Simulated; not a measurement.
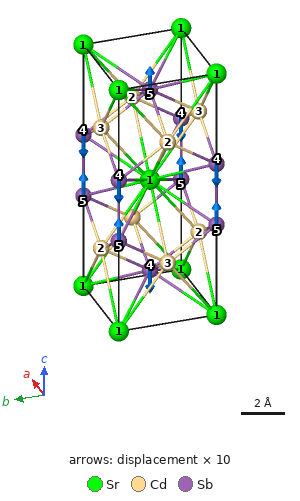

A relaxation of solid SrCd$_{2}$Sb$_{2}$ (built on the ThCr2Si2 type) (coarse preliminary run). The starting structure is drawn; blue arrows show the displacements (the part carried along by the change of the cell is left out), 10 times their true length.

A ball-and-stick model of the conventional cell (2 times the calculation's cell), seen from a free direction. Lengths and directions refer to the drawn axes.

Case: ThCr2Si2 type (I4/mmm, No. 139).

Theory: DFT PBE, scalar-relativistic, plane waves, PAW.

Input
```yaml
crystal:
  lattice:
    - [-2.420531302, 2.420531302, 6.3508989606]
    - [2.420531302, -2.420531302, 6.3508989606]
    - [2.420531302, 2.420531302, -6.3508989606]
  atoms:
    - { symbol: Sr, position: [0.0, 0.0, 0.0] }
    - { symbol: Cd, position: [0.25, 0.75, 0.5] }
    - { symbol: Cd, position: [0.75, 0.25, 0.5] }
    - { symbol: Sb, position: [0.626, 0.626, 0.0] }
    - { symbol: Sb, position: [0.374, 0.374, 0.0] }
basis:
  ecutwfc: 420
kpoints:
  mp_grid: { grid: [6, 6, 6] }
hamiltonian:
  xc: pbe
scf:
  occupations: { method: gaussian, width: 0.1 }
  lower_state_search: "off"
output:
  forces: true
  stress: true
  eigenvalues: true
relax:
  adjacent_minimum: "off"
  f_tol: 0.04
  max_steps: 70
  cell: { stress_tol: 0.4 }
```

Launched with:
```bash
dft run input.yaml --threads 1 --pin off --max-ram 2560MiB --backend cpu --events-out ev --progress --plain --runs-dir out
```

**Which element moves most?**

Antimony: up to 0.13 Å, against 0.00 Å for strontium.

**Describe the change and its energy.**

The energy falls by 97.0 meV per atom in 6 accepted moves (8 points after the start). The largest force component goes from 0.63 to 0.017 eV/Å. The pressure goes from 2.25 to 0.07 GPa. At 2 points the geometry stayed and the basis and grid were re-selected for the new cell (energy shift of 2.0 meV per atom at most each time). The largest moves relative to the cell, 0.13 Å, are those of Sb4 and Sb5. Sb5 goes along +c. Sr and Cd stay in place. The drawn cell changes as follows: a = b 4.841 → 4.510 Å (−6.8 %), c 12.702 → 14.796 Å (+16.5 %); the volume changes by +1.1 %. Among the contacts that change: Sr1–Cd2 3.993 → 4.332 Å, Sb4–Sb5 3.201 → 3.478 Å, Sr1–Sb4 3.779 → 3.633 Å, Cd2–Sb4 2.888 → 2.988 Å. Among the angles between lasting bonds that change: Sb4–Cd2–Sb4 113.9° → 98.0°, Sb4–Cd2–Sb5 107.3° → 115.5°. The space group stays I4/mmm (No. 139). The run took 2.3 min on 1 thread of Arm Neoverse V1 (shared host), peak memory 0.5 GiB.
